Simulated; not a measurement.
Run report: Rb₂Te, Wannier-function calculation

The run: Wannier-function calculation of Rb₂Te (Fm-3m, 3 atoms in the cell). Method and program: maximally localised Wannier functions of r2SCAN bands, plane waves, PAW, no spin polarisation.

The structure was built on a prototype by a generator. The geometry comes from this level: r2SCAN. It belongs to a series of runs on one base structure; here: cation s and anion p, disentangled.

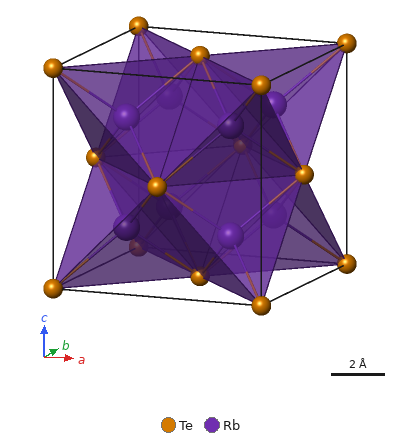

**Figure 1.** The structure as given in the input (polyhedral view of the cell 4 times as large as that of the calculation, set on its symmetry axes, seen slightly off an axis; polyhedra are completed across the faces of the cell). An atom can appear more than once, as a periodic image.

The input:
```yaml
crystal:
  lattice:
    - [0.0, 4.2761695794, 4.2761695794]
    - [4.2761695794, 0.0, 4.2761695794]
    - [4.2761695794, 4.2761695794, 0.0]
  atoms:
    - { symbol: Te, position: [0.0, 0.0, 0.0] }
    - { symbol: Rb, position: [0.25, 0.25, 0.25] }
    - { symbol: Rb, position: [0.75, 0.75, 0.75] }
kpoints:
  mp_grid: { grid: [4, 4, 4] }
  band_path:
    path:
      - [[0.0, 0.0, 0.0], [0.5, 1.414993997947e-35, 0.5], [0.625, 0.25, 0.625]]
      - [[0.375, 0.375, 0.75], [0.0, 0.0, 0.0], [0.5, 0.5, 0.5], [0.5, 0.25, 0.75], [0.5, 1.414993997947e-35, 0.5]]
    npoints: 10
hamiltonian:
  xc: r2scan
scf:
  occupations: { method: fixed }
  n_extra_bands: 6
output:
  forces: false
  stress: false
  eigenvalues: true
  wannier:
    kmesh: [4, 4, 4]
    projections: [{ species: Rb, l: s, shell: 5 }, { species: Te, l: p, shell: 5 }]
    minimise: true
    write_hr: true
    conv_tol: 1.0e-08
    max_iter: 3000
    disentanglement: { window: [-7.42, 16.87], frozen_window: [-4.42, 5.67] }
```

File wannier.win:
```
! dft wannier90 interface
! projections by site (counted from 0) and shell: 1 5S, 2 5S, 0 5P
! states of the run's bands (counted from 1): 1-40
num_bands = 40
num_wann  = 5
num_iter  = 2000
conv_tol = 1e-8
conv_window = 5
dis_win_min = -7.42
dis_win_max = 16.87
dis_froz_min = -4.42
dis_froz_max = 5.67
dis_num_iter = 10000
guiding_centres = true
write_hr = true

begin unit_cell_cart
Ang
                      0.0             4.2761695794             4.2761695794
             4.2761695794                      0.0             4.2761695794
             4.2761695794             4.2761695794                      0.0
end unit_cell_cart

begin atoms_frac
Te                       0.0                      0.0                      0.0
Rb                      0.25                     0.25                     0.25
Rb                      0.75                     0.75                     0.75
end atoms_frac

mp_grid = 4 4 4
```

Machine: 4 threads of Arm Neoverse V1, 24 GiB of memory available, shared host.

Launched with:
```bash
dft run input.yaml --threads 4 --pin off --max-ram 3686MiB --backend cpu --events-out ev --progress --plain --runs-dir out
```

The program's output:
```
scf.n_extra_bands = 6 over 17 filled bands (N_el = 34.0): the run solves 23 bands
Engine: dft, aarch64-unknown-linux-gnu
Pseudopotentials: kind: paw
Pseudopotential: Te, paw, valence charge 16, recommended cutoff 500 eV (meta_gga), Te.paw
Pseudopotential: Rb, paw, valence charge 9, recommended cutoff 500 eV (meta_gga), Rb.paw
Functional definition: r2SCAN
  parameter k0 = 0.174
  parameter k1 = 0.065
  parameter a1 = 4.9479
  exchange = r2scan_x(k0 = k0, k1 = k1, a1 = a1)
  correlation = r2scan_c
Crystal: 3 atoms, lattice volume = 156.385 Å³
Basis set: ecut = 500 eV, 3943 PW (Γ), exchange–correlation on 180×180×180 points (64 copies of the dense FFT grid, shifted against one another)
Bands: 23, of which v1, the nominal top of the filled ones, is band 17 counted from 1 (16 counted from 0)
Symmetry: 48 space group operations
Space group: Fm-3m (ITA 225), of the structure as read, at distance tolerance 5.4e-5 Å
k-points: 8 of 64
Non-local potential: Te, projectors of the file, l = 0: 2, l = 1: 2, l = 2: 2, l = 3: 2
Non-local potential: Rb, projectors of the file, l = 0: 3, l = 1: 2, l = 2: 2
PAW form: soft (Blöchl's): semilocal exchange-correlation on the pseudo side does not see the compensation charge
PAW frozen core: Te, regenerated for the run's functional (the file was generated under x = pbe(κ = 0.804, μ = 0.2195149727645171), c = pbe(β = 0.06672455060314922))
PAW frozen core: Rb, regenerated for the run's functional (the file was generated under x = pbe(κ = 0.804, μ = 0.2195149727645171), c = pbe(β = 0.06672455060314922))
PAW one-centre angular grid: Te, 590 points (default); XC on 160 Gauss nodes
PAW one-centre angular grid: Rb, 302 points (default); XC on 160 Gauss nodes
Initial density: superposition of atomic densities (neutral atoms: chi_scale 0, normalization atom), corrected by the library's trained network
Initial wavefunctions: pseudopotential atomic-orbital guess
Functional: x = r2scan, c = r2scan; τ floored in thin density (d = 2e-4 eV/Å³)
SCF iter   1: F=—  HF=-13554.416649 eV  |F-HF|=—  |Δ(HF+E_count)|=         —  Δρ=2.60e-3  dr2=7.74e-3  dr2_τ=2.11e-3  ethr=1.77e-3  ⟨swp⟩=5.0  Hψ=745  notcnv=0  defer=23
preconditioner: auto → Resta (q_TF=auto, 2.116 Å⁻¹)  ε∞=2.1  [insulator: Δε(μ)=2.387 eV  Ē_g=12.908 eV  n_scr=26 (ndim 8)  ℏωp=13.3 eV  f_vac=0.187  ε∞_Penn≈2.1]
SCF iter   2: F=—  HF=-13554.437736 eV  |F-HF|=—  |Δ(HF+E_count)|=   2.11e-2  Δρ=1.67e-3  dr2=2.04e-3  dr2_τ=1.61e-4  ethr=2.28e-5  ⟨swp⟩=4.1  Hψ=428  notcnv=0  defer=29
SCF iter   3: F=—  HF=-13554.438376 eV  |F-HF|=—  |Δ(HF+E_count)|=   6.40e-4  Δρ=2.92e-4  dr2=1.40e-4  dr2_τ=4.32e-5  ethr=6.00e-6  ⟨swp⟩=2.9  Hψ=331  notcnv=0  defer=30
SCF iter   4: F=—  HF=-13554.438357 eV  |F-HF|=—  |Δ(HF+E_count)|=   1.82e-5  Δρ=1.03e-4  dr2=1.22e-5  dr2_τ=2.43e-6  ethr=4.11e-7  ⟨swp⟩=2.0  Hψ=321  notcnv=0  defer=29
SCF iter   5: F=—  HF=-13554.438308 eV  |F-HF|=—  |Δ(HF+E_count)|=   4.90e-5  Δρ=3.83e-5  dr2=1.37e-6  dr2_τ=7.20e-7  ethr=3.59e-8  ⟨swp⟩=2.0  Hψ=318  notcnv=0  defer=29
SCF iter   6: F=-13554.438309 eV  HF=-13554.438309 eV  |F-HF|=3.98e-8  |Δ(HF+E_count)|=   8.79e-7  Δρ=6.12e-6  dr2=5.35e-8  dr2_τ=4.76e-9  ethr=2.94e-10  ⟨swp⟩=8.5  Hψ=1096  notcnv=0
SCF 1 converged in 6 iterations: F = -13554.438309 eV  dr2 = 5.35e-8
  greatest PAW one-centre occupation: 0.997 electrons in one spin orbital (limit 2), on the Te atom at site 0 (counted from 0), in its partial waves of l = 2
NSCF: frozen V_eff on 62 k-points
NSCF: frozen V_eff on 11 k-points
the Wannier pass solved 11 of the 64 points of its mesh, and has the states at the others by symmetry: states obtained by the crystal's operations at points that were solved too leave a residual of 1.57e-13 eV (read by the count's bands and the next), within 6.67e-6 eV
NSCF: frozen V_eff on 11 k-points
the Wannier pass solved 11 of the 64 points of its mesh, and has the states at the others by symmetry: states obtained by the crystal's operations at points that were solved too leave a residual of 3.38e-13 eV (read by the count's bands and the next), within 6.67e-6 eV
NSCF: frozen V_eff on 11 k-points
the Wannier pass solved 11 of the 64 points of its mesh, and has the states at the others by symmetry: states obtained by the crystal's operations at points that were solved too leave a residual of 2.74e-13 eV (read by the count's bands and the next), within 6.67e-6 eV
NSCF: frozen V_eff on 11 k-points
the Wannier pass solved 11 of the 64 points of its mesh, and has the states at the others by symmetry: states obtained by the crystal's operations at points that were solved too leave a residual of 6.20e-13 eV (read by the count's bands and the next), within 6.67e-6 eV
SCF converged after 6 iterations
Free energy (F): -13554.438309 eV
Harris-Foulkes:  -13554.438309 eV  (|F-HF|=3.98e-8)
Internal energy: -13554.438309 eV  (E = F + TS)
E sigma→0 (E₀):  -13554.438309 eV
Fermi energy:    2.575820 eV
--- Per-component energies (eV) ---
  E_band       = -521.631260
  E_kinetic    = 567.096090
  E_local      = -3101.798646  (includes V_loc(G=0)·N_el)
  E_nonlocal   = 34.433138
  E_hartree    = 1418.820636
  E_xc         = -365.299151
  E_vxc        = -414.554136  (∫ρ·V_xc dr)
  E_paw        = -9956.807648  (= ΣΔE_a)
  E_vpaw       = -467.872648  (= ΣTr[D̂ρ^β])
  E_aug_tail   = -0.000037  (compensation charges beyond the density's cutoff)
  E_vtau       = 23.416791  (kinetic-family band-sum trace: ∫τ·v_τ [+ j·A + Jᵃ·Aᵃ] dr)
  E_ewald      = -2150.873692
  E_core_change = -0.008999  (= ΣΔE_core)
  E_smearing   = -0.000000  (= −TS)
  E_closure    = 0.000000  (closes the sum)
  Σ components = -13554.438309   (vs F -13554.438309, Δ=0.00e0)
--- Band table (eV; the first three rows and the last of 8) ---
  k-point 0: bands = ["-32.3757", "-32.3757", "-32.3757", "-32.3715", "-32.3715", "-24.8258", "-24.7891", "-8.4465", "-8.4465", "-8.4465", "-8.2760", "-8.2760", "-8.2760", "-6.2036", "2.3792", "2.3792", "2.3792", "4.8679", "7.3988", "7.3988", "9.4080", "9.4080", "9.4080"]
  k-point 1: bands = ["-32.3757", "-32.3757", "-32.3757", "-32.3714", "-32.3714", "-24.8202", "-24.7942", "-8.4449", "-8.4246", "-8.4246", "-8.3459", "-8.3038", "-8.3038", "-6.1032", "2.1366", "2.4397", "2.4397", "5.7818", "7.4764", "7.4764", "8.2944", "9.0272", "9.4618"]
  k-point 2: bands = ["-32.3757", "-32.3757", "-32.3757", "-32.3714", "-32.3714", "-24.8070", "-24.8070", "-8.4725", "-8.3794", "-8.3728", "-8.3728", "-8.3616", "-8.3616", "-6.0117", "2.0170", "2.5013", "2.5013", "6.9075", "6.9082", "7.6525", "7.6525", "9.3318", "9.3318"]
  k-point 7: bands = ["-32.3757", "-32.3757", "-32.3757", "-32.3715", "-32.3714", "-24.8069", "-24.8069", "-8.6139", "-8.5109", "-8.3730", "-8.3730", "-8.2375", "-8.2355", "-5.9661", "2.2067", "2.2067", "2.5653", "5.9400", "7.6746", "7.6746", "8.3717", "9.0976", "9.0976"]
Wannier search: line search 1 of at most 3000: gauge-dependent spread (as the search counts it) 0.4697939 Å², largest recent change 1.7e-1 Å² and fall left 6.1e-5 Å² against conv_tol 1.0e-8 Å², 0 stops escaped
```

File wannier.spreads.toml:
```
omega_i_ang2 = 19.203933053655998
omega_d_ang2 = 0.02208300872420138
omega_od_ang2 = 0.41346347757814395
omega_total_ang2 = 19.639479539958344
least_projectability = 0.5946687532734295
b_vectors_match_mmn = true
n_iter = 29
converged = true
rejected_fitted_steps = 0
dis_converged = true
dis_n_iter = 85
dis_n_moved = 0
dis_level_miss = 0.006084304183015205

[[wannier]]
r = [-0.0000000005636856931826335, 0.000000000556182352969627, 0.0000000005261193684741535]
spread = 2.818740650532588

[[wannier]]
r = [-0.0000000003193137601007561, -0.00000000046516798981995654, 0.0000000003889583136430547]
spread = 2.818740652850083

[[wannier]]
r = [-0.00000000011001766376845326, 0.00000000019841560509856396, -0.0000000002921205807045043]
spread = 2.8187407193020344

[[wannier]]
r = [2.1381038573447726, 2.1381038647352026, 2.1381038672889763]
spread = 5.59162875845465

[[wannier]]
r = [6.414235289697167, 6.414235297235244, 6.414235298272362]
spread = 5.59162875881897

[[curvature_check]]
after_line_search = 8
omega_tilde_before_ang2 = 0.46972440444779245
krylov_steps = 27
lowest_ritz_value_ang2 = -0.0768825323878124
residual_ang2 = 9.2891842172282e-11
settled = true
first_negative_step = 2
curvature_along_ang2 = -0.07688253237316829
angle_rad = 0.9752736496685492
omega_tilde_after_ang2 = 0.4471999507280662
outcome = "escaped"

[[curvature_check]]
after_line_search = 29
omega_tilde_before_ang2 = 0.4355464863023453
krylov_steps = 19
lowest_ritz_value_ang2 = 0.017097492916808496
residual_ang2 = 9.382406456632321e-11
settled = true
outcome = "no-negative-curvature"
```

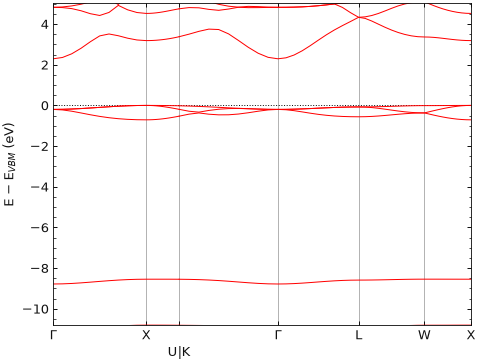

**Figure 2.** Band structure along Γ–X–U|K–Γ–L–W–X, with energies from the valence-band top. There is a gap of 2.29 eV on this path, indirect, from X to Γ.

Summary:

```json
{"quantity": "outcome", "value": "converged"}
{"quantity": "space group (tolerance 0.01 Å)", "value": "Fm-3m (225)"}
{"quantity": "electrons treated", "value": "34"}
{"quantity": "free energy", "value": "−13554.4383 eV"}
{"quantity": "total spread of the Wannier functions", "value": "19.639 Å²"}
{"quantity": "Fermi energy", "value": "2.576 eV"}
{"quantity": "gap on the k-point mesh", "value": "2.29 eV"}
{"quantity": "wall time", "value": "16 s (CPU time 60 s)"}
{"quantity": "peak memory", "value": "0.76 GiB"}
```

Spin-orbit coupling is left out, which matters for Te.
